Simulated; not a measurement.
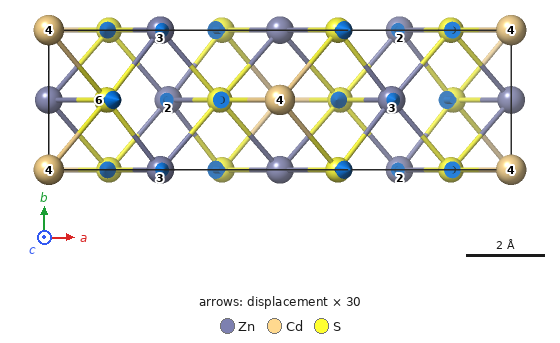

This is a relaxation of a crystal of Zn₃CdS₄ (built on the Ca3MnO4-12 type type). The starting structure is drawn; blue arrows show the displacements (the part carried along by the change of the cell is left out), magnified 30 times.

A ball-and-stick model of the conventional cell (2 times the calculation's cell), seen along the c axis. Lengths and directions refer to the drawn axes.

Theory: DFT, r2SCAN+rVV10, plane waves, PAW.

Input
```yaml
crystal:
  lattice:
    - [6.0164944204, -1.7915690196, -0.0108240751]
    - [6.0164944204, 1.7915690196, -0.0108240751]
    - [-1.092371048, 0.0, 6.4202010515]
  atoms:
    - { symbol: Zn, position: [0.5, 0.5, 0.5] }
    - { symbol: Zn, position: [0.7585684794, 0.7585684794, 0.282032975] }
    - { symbol: Zn, position: [0.2414315206, 0.2414315206, 0.717967025] }
    - { symbol: Cd, position: [0.0, 0.0, 0.0] }
    - { symbol: S, position: [0.3744644028, 0.3744644028, 0.1747961891] }
    - { symbol: S, position: [0.6255355972, 0.6255355972, 0.8252038109] }
    - { symbol: S, position: [0.1302799214, 0.1302799214, 0.3562845902] }
    - { symbol: S, position: [0.8697200786, 0.8697200786, 0.6437154098] }
kpoints:
  mp_grid: { grid: [6, 6, 4] }
hamiltonian:
  xc: r2scan
  dispersion: rvv10
scf:
  occupations: { method: fermi_dirac, width: 0.03 }
relax:
  f_tol: 0.01
  cell: {}
  max_steps: 120
```

Run as
```bash
dft run input.yaml --threads 4 --pin off --max-ram 4608MiB --backend cpu --events-out ev --progress --plain --runs-dir out
```

Atoms of which element are displaced furthest, and by how much?

Answer. Sulfur: up to 0.026 Å, against 0.014 Å for zinc.

Describe the change and its energy.

Answer. The largest moves relative to the cell, 0.026 Å, are those of S5 and S6. S5 goes roughly along [−1 0 −3]. Largest moves by element: S 0.026 Å, Zn 0.014 Å. Cd stays in place. Cell: a 12.033 → 12.089 Å (+0.5 %), b 3.583 → 3.601 Å (+0.5 %), c 6.512 → 6.518 Å (+0.1 %). Volume +1.0 %. Among the contacts that change: Zn1–S5 2.384 → 2.413 Å, Zn2–S7 2.466 → 2.487 Å, Cd4–S7 2.571 → 2.588 Å, Zn2–S5 2.444 → 2.455 Å. The space group stays C2/m (No. 12). The energy falls by 1.3 meV per atom in 5 accepted moves (6 points after the start). Largest force component: 0.1 eV/Å at the start, 0.0051 eV/Å at the end. Pressure: 1.39 GPa at the start and 0.01 GPa at the end. At 1 point the geometry stayed and the basis and grid were re-selected for the new cell (energy shift of 0.1 meV per atom at most each time).

The r2SCAN+rVV10 relaxation behind this (8 atoms in its input) took 84 s of wall time on 4 threads of Arm Neoverse V2, with a peak memory of 1.4 GiB. The host was shared with other jobs. The program was a development build.
